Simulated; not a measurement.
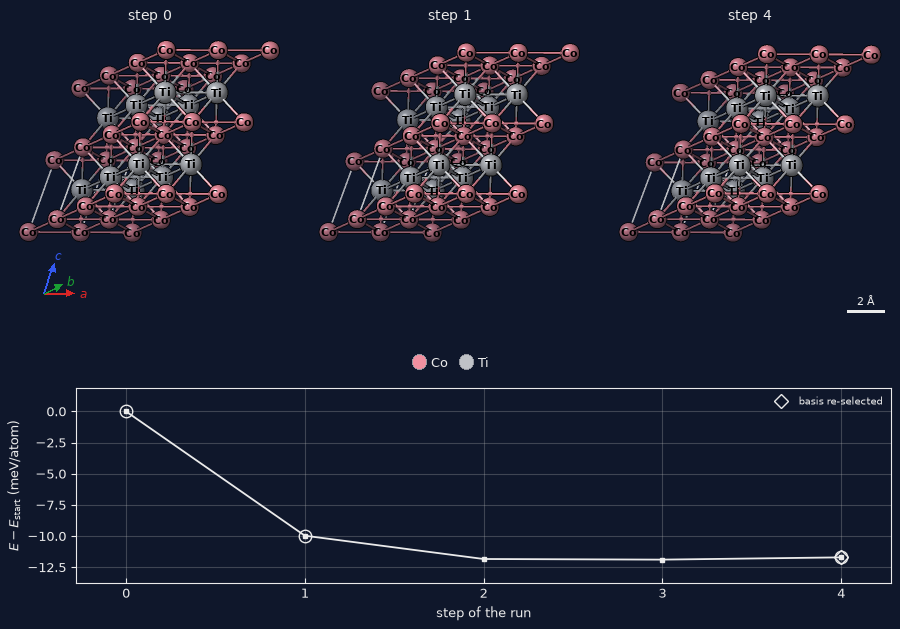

Frames of a relaxation of crystalline TiCo (built on the CuPt (L1 type), marked on the history of the run. Style: ball-and-stick. Shown: the reduced cell, repeated 2 × 3 × 2 with one cell outlined, from a free direction. Lengths and directions refer to the drawn axes.

Case: no spin polarisation.

Computed with an electronic-structure code, DFT r2SCAN, scalar-relativistic, plane waves, PAW.

Input
```yaml
crystal:
  lattice:
    - [1.5616395822, 1.5616395822, 3.5762512557]
    - [1.5616395822, 3.5762512557, 1.5616395822]
    - [3.5762512557, 1.5616395822, 1.5616395822]
  atoms:
    - { symbol: Co, position: [0.0, 0.0, 0.0] }
    - { symbol: Ti, position: [0.5, 0.5, 0.5] }
basis:
  ecutwfc: 500
kpoints:
  mp_grid: { grid: [18, 18, 18] }
hamiltonian:
  xc: r2scan
scf:
  occupations: { method: gaussian, width: 0.1 }
  lower_state_search: "off"
output:
  forces: true
  stress: true
  eigenvalues: true
  write_density: true
  write_potential: true
  elf: true
  volumetric_format: npy
relax:
  adjacent_minimum: "off"
  f_tol: 0.01
  max_steps: 60
  cell: { stress_tol: 0.05 }
```

Launched with:
```bash
dft run input.yaml --threads 1 --pin off --max-ram 2560MiB --backend cpu --events-out ev --progress --plain --runs-dir out
```

Describe the path.

Answer. No atom moves by more than 0.005 Å relative to the cell. The volume changes by −2.4 %, with a = b 2.849 → 2.863 Å (+0.5 %), c 4.203 → 4.089 Å (−2.7 %), α 70.2° → 69.5°, β 70.2° → 69.5°. Among the contacts that change: Co1–Ti2 2.539 → 2.496 Å, Co1–Co1 2.849 → 2.863 Å, Ti2–Ti2 2.849 → 2.863 Å. The space group stays R-3m (No. 166). The energy falls by 11.7 meV per atom in 3 accepted moves (4 points after the start). All forces vanish by symmetry, so only the cell relaxes. Pressure: −4.48 GPa at the start and 0.01 GPa at the end. At 1 point the geometry stayed and the basis and grid were re-selected for the new cell (energy shift of 0.2 meV per atom at most each time). Energy changes below include the shifts from bases selected anew. From step 0 to 1: volume −1.9 %, energy −10.0 meV per atom. From step 1 to 4: volume −0.5 %, energy −1.7 meV per atom.

Limits of the set-up: an element that often carries a moment was run without spin polarisation.

The r2SCAN cell relaxation behind this (2 atoms in its input) took 1.7 min on one thread of Intel Xeon 6975P-C (Granite Rapids), with a peak memory of 0.74 GiB. The host was shared, so the time is rough. The program was a development build.
